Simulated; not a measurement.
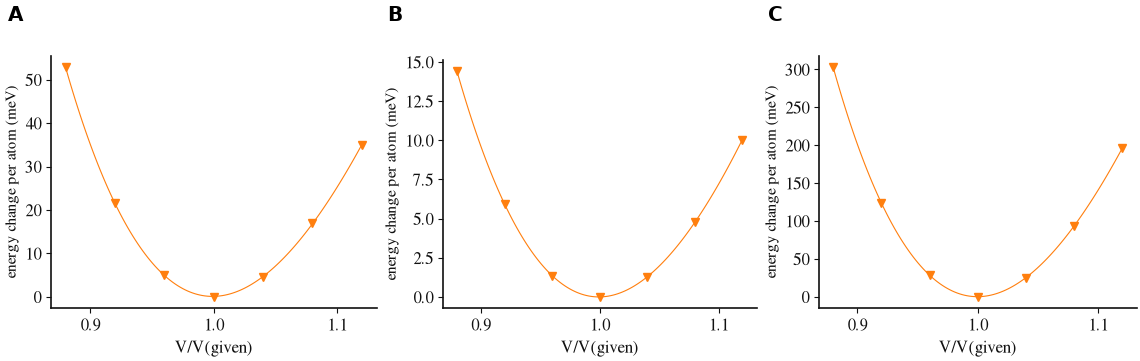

Each panel shows the energy change per atom against V/V(given) for one of these solids: Ga, Pm-3m (No. 221), 20.2 Å³/atom; K, Im-3m (No. 229), 73.7 Å³/atom; Re, Im-3m (No. 229), 15.1 Å³/atom.

How it was computed, with an electronic-structure code: plane-wave DFT, scalar-relativistic PAW made under PBE with cores redone for the functional, no dispersion; the given relaxed cell is scaled uniformly, energy at zero smearing counts from the unscaled cell, pressure at the given Fermi-Dirac smearing is positive in compression. Level: PBE, no spin polarisation.

Match the panels to the solids.

A is Ga (energy change per atom from 0.00 meV to 52.85 meV, V0 20.15 Å³/atom, B0 46.8 GPa); B is K (energy change per atom from 0.00 meV to 14.41 meV, V0 73.69 Å³/atom, B0 3.6 GPa); C is Re (energy change per atom from 0 meV to 303 meV, V0 15.09 Å³/atom, B0 354 GPa).

Run times: 21 timed runs behind this (PBE equation of state) needed 3.1 to 6.3 s of wall time each (median 4.8 s), on one thread (processor not recorded). The program was a development build.
